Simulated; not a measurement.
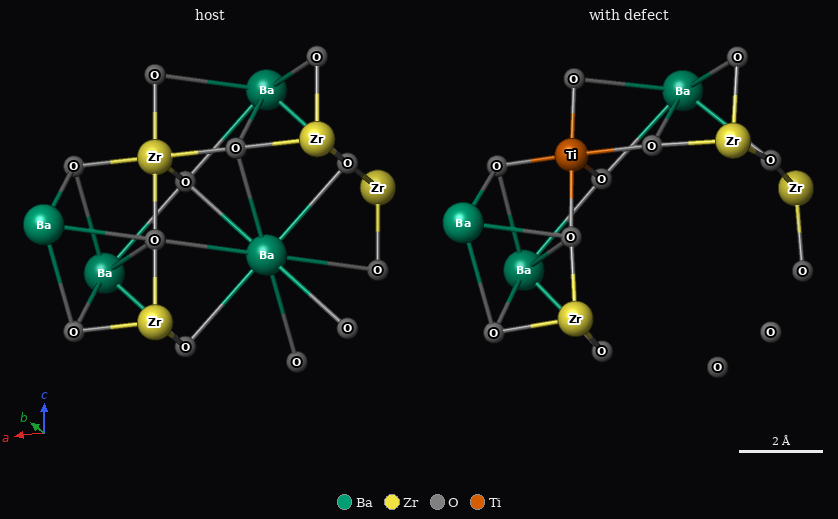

Left: perfect BaZrO$_{3}$. Right: the same region with a pair of point defects, after relaxing the atoms in a supercell of 40 sites. Style: ball-and-stick. Shown: the atoms within 5.4 Å of one point, in a slice 4.2 Å thick across the line of sight, from a free direction.

Theory: DFT, PBEsol, PAW, plane waves. (plane-wave cutoff 420 eV; k-point mesh 1 × 1 × 1; mesh shifted by (0.25, 0.25, 0.25); collinear spin) Fermi-Dirac smearing of 0.01 eV. The axes drawn are those of the host's conventional cell.

Q: Which defect is it?

A: A zirconium atom is replaced by titanium and a barium atom is taken out (a vacancy), the two sites 3.6 Å apart.

The charge state of the cell is 0.

Q: How does the lattice respond?

A: In the host the Zr atom has 6 O at 2.09 Å; the Ti atom ends with 6 O at 1.94 to 2.08 Å. Around the empty Ba site the host had 12 O at 2.96 Å; after relaxation the nearest atoms are 12 O at 3.03 to 3.11 Å, 7 Zr at 3.53 to 3.59 Å. Of the host's atoms, an oxygen atom moves furthest from its site, by 0.15 Å. The Ti atom itself moves 0.09 Å from where it was put. The cell's net moment is 2.00 μB.

Limits of the set-up: the periodic images lie only 8.4 Å apart, so the values are limited by the cell's size.

Time and hardware: the PBEsol relaxation behind this (39 atoms in its input) took 9.7 s of wall time on one NVIDIA GB200 GPU, with 8 threads of Arm Neoverse V2. The command was `dft run in.yaml --threads 8 --pin off --max-ram 118750MiB --runs-dir r --events-out ev --progress --plain --backend cuda --devices 0, --max-vram 170GiB`. The machine was shared, so the time is rough. The program was a development build.
